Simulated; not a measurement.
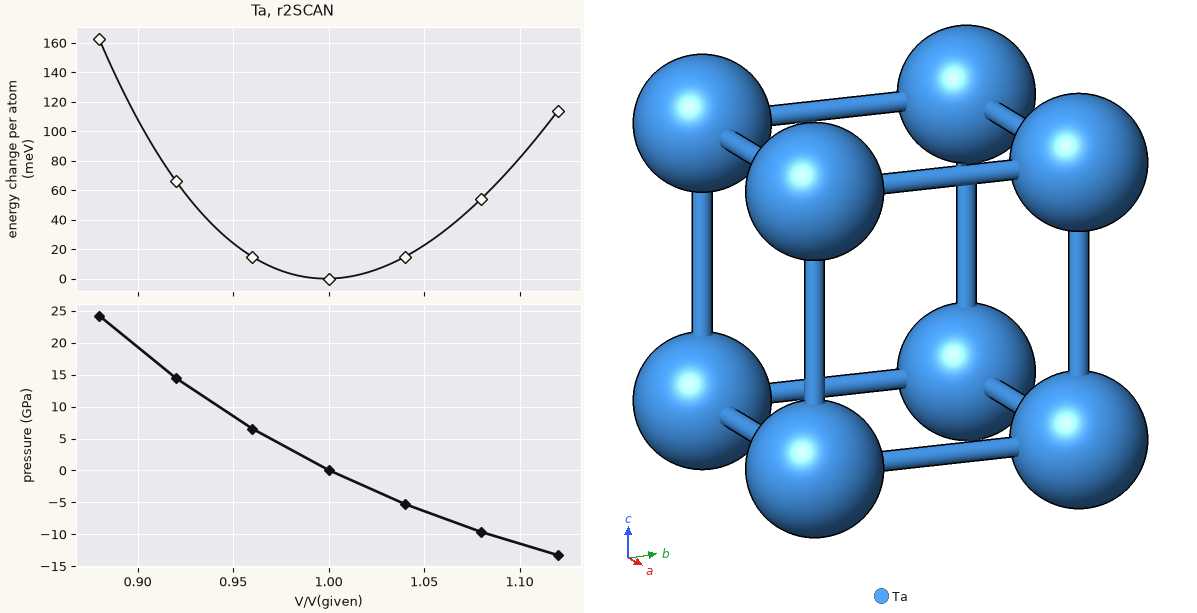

The plot gives the computed energy change per atom and pressure against V/V(given) for Ta, space group Pm-3m (No. 221). The conventional cell is drawn beside the plot.

The given structure:
```cif
data_structure
_symmetry_space_group_name_H-M 'P 1'
_symmetry_Int_Tables_number 1
_cell_length_a 2.7249
_cell_length_b 2.7249
_cell_length_c 2.7249
_cell_angle_alpha 90.000
_cell_angle_beta 90.000
_cell_angle_gamma 90.000
_cell_volume 20.23
loop_
_atom_site_label
_atom_site_type_symbol
_atom_site_fract_x
_atom_site_fract_y
_atom_site_fract_z
_atom_site_occupancy
Ta1 Ta 0.00000 0.00000 0.00000 1
```

Calculation: plane-wave DFT, scalar-relativistic PAW made under PBE with cores redone for the functional, no dispersion; the given relaxed cell is scaled uniformly, energy at zero smearing counts from the unscaled cell, pressure at the given Fermi-Dirac smearing is positive in compression. Level: r2SCAN, no spin polarisation.

- wave cutoff: 500 eV
- smearing width: 0.1 eV
- k mesh: 13×13×13

V(given) is 20.23 Å³/atom.

What equilibrium volume and bulk modulus follow from the curve?

A third-order Birch–Murnaghan fit gives V0 = 20.21 Å³/atom, B0 = 148 GPa and B′ = 3.9.

How does the pressure vary with V/V(given)?

It falls from 24.20 GPa at V/V(given) 0.88 to −13.24 GPa at 1.12, and changes sign near 1.00.

Time and hardware: 7 timed runs behind this (r2SCAN equation of state) needed 5.2 to 8.7 s of wall time each (median 5.5 s), on one thread of Intel Xeon Platinum 8259CL (Skylake/Cascade Lake). Launch command: `dft run input.yaml --threads 1 --pin off --max-ram 3584MiB --backend cpu --events-out ev --progress --plain --runs-dir out`. The hosts were shared with other jobs. The program was a development build.
